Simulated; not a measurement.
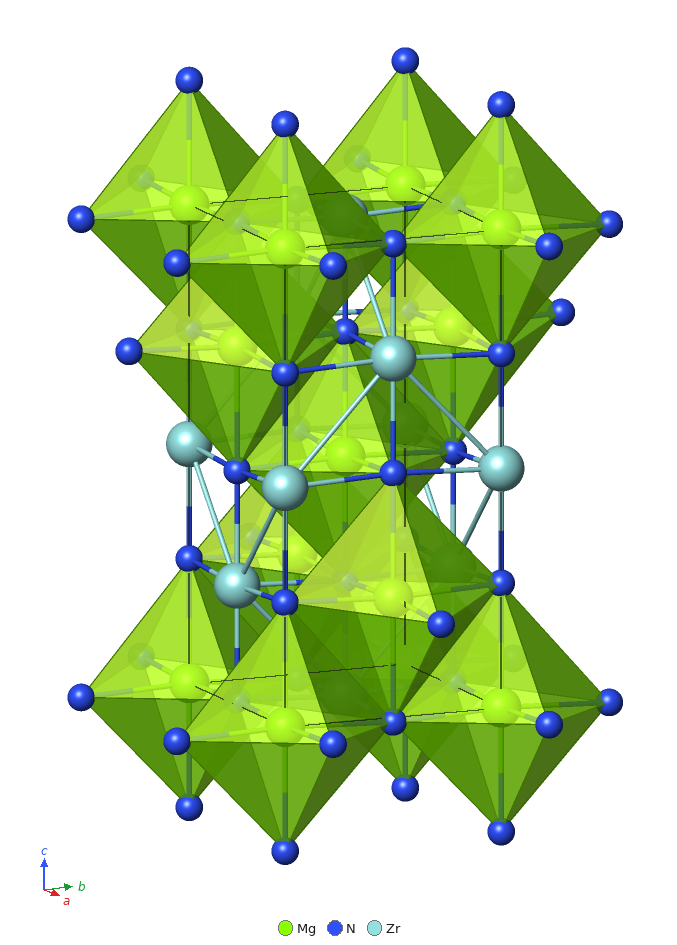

Shown here is a polyhedral view of the crystal, taken slightly off an axis. One conventional unit cell is outlined, and atoms on its boundary appear in each equivalent place. A few atoms beyond the faces are included.

MgZrN₂, space group I4_1/amd (No. 141), a = 4.457 Å, b = 4.457 Å, c = 9.210 Å, α = 90.00°, β = 90.00°, γ = 90.00°. The cell started as a structure type filled with these elements by a generator (whether the compound takes this form wasn't checked). Earlier steps of the study may have refined or changed the cell and positions. A calculation with the program used it as input.

This one geometry was computed with an electronic-structure code (DFT, plane waves, PAW) at five levels of theory: PBE, r2SCAN, PBE0, PBE with spin-orbit coupling and HSE06. It was relaxed beforehand with r2SCAN.

Which level gives the highest pressure at this volume, and what does that say about its equilibrium volume?

Answer. Highest: PBE (2.4 GPa) and PBE with spin-orbit coupling (2.4 GPa), which points to the largest equilibrium volume. Lowest, with the smallest volume: PBE0 (-2.2 GPa) and HSE06 (-2.3 GPa). Levels within 0.5 GPa of each other can't be told apart.

How does the band gap change with the level of theory?

Answer. PBE with spin-orbit coupling: a gap of 0.58 eV, direct; PBE: a gap of 0.61 eV, direct; r2SCAN: a gap of 1.01 eV, direct; HSE06: a gap of 1.60 eV, direct; PBE0: a gap of 2.27 eV, direct.

Collect the results in a table.

Answer.
| level | cutoff (eV) | k-mesh of the run's cell | gap (eV) | pressure (GPa) |
| --- | --- | --- | --- | --- |
| PBE | 420 | 8×8×8 | 0.61 | 2.4 |
| r2SCAN | 500 | 8×8×8 | 1.01 | 0.0 |
| PBE0 | 420 | 6×6×6 | 2.27 | -2.2 |
| PBE with spin-orbit coupling | 420 | 8×8×8 | 0.58 | 2.4 |
| HSE06 | 420 | 6×6×6 | 1.60 | -2.3 |

Gaps are taken on the k-mesh, the band path or extra points of each run.
